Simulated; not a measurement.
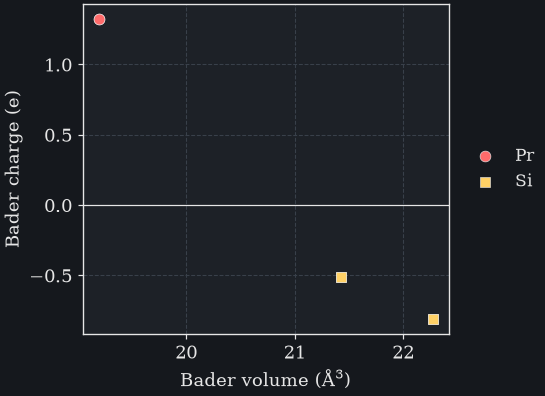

Bader charges of the atoms (positive: electrons lost), against the volumes of their basins.

The input:

```
crystal:
  lattice:
    - [4.012091, 0.0, 0.0]
    - [2.006046, -7.888743, 0.0]
    - [0.0, 0.0, -3.974656]
  atoms:
    - { symbol: Pr, position: [0.106, 0.788, 0.75] }
    - { symbol: Pr, position: [0.894, 0.212, 0.25] }
    - { symbol: Si, position: [0.75, 0.5, 0.75] }
    - { symbol: Si, position: [0.25, 0.5, 0.25] }
    - { symbol: Si, position: [0.441, 0.118, 0.75] }
    - { symbol: Si, position: [0.559, 0.882, 0.25] }
kpoints:
  mp_grid: { grid: [5, 3, 5], shift: [0.0, 0.5, 0.5] }
  band_path:
    path:
      - [0.0, 0.0, 0.0]
      - [0.5, 0.0, 0.0]
      - [0.5, 0.0, -0.5]
      - [0.0, 0.0, -0.5]
      - [0.0, -0.5, -0.5]
    npoints: 13
magnetization:
  spin_polarized: false
scf:
  occupations: { method: fermi_dirac, width: 0.1044 }
  lower_state_search: "off"
  max_iter: 200
hamiltonian:
  pseudopotentials: { kind: paw }
  xc: r2scan
basis:
  ecutwfc: 500
  fft_grid_basis: typed
output:
  forces: true
  stress: true
  eigenvalues: true
  bader: true
  populations: true
  elf: true
  write_potential: true
  volumetric_format: npy
  dos:
    e_range: [-12, 8]
    de: 0.05
    projected: { site_lists: { Pr: [Pr], Si: [Si] } }
checkpoint:
  read: saved_state
```

**What are the charges by element?**

The Bader charges are Pr +1.32 e and Si from −0.81 to −0.51 e. Electrons move from Pr to Si, 2.6 e a cell.

**Which atoms take the most room?**

Si has the largest basins, 21.8 Å³ on average, and Pr the smallest, 19.2 Å³.

**Are all Si atoms alike?**

The charges of the Si atoms differ by up to 0.30 e, so they sit on unlike sites.

The open f shell carries no moment in this run, so this isn't likely the ground state. The structure was built from a prototype or by substitution, so it need not be a known phase. The atoms aren't at rest in this cell (largest force 1.3 eV/Å), so the relaxed material can differ. Spin-orbit coupling is left out, which matters for Pr.

Run time: the run behind this (6 atoms in its input) took 1.8 min (wall time) on one thread (processor not recorded). The program was a development build.
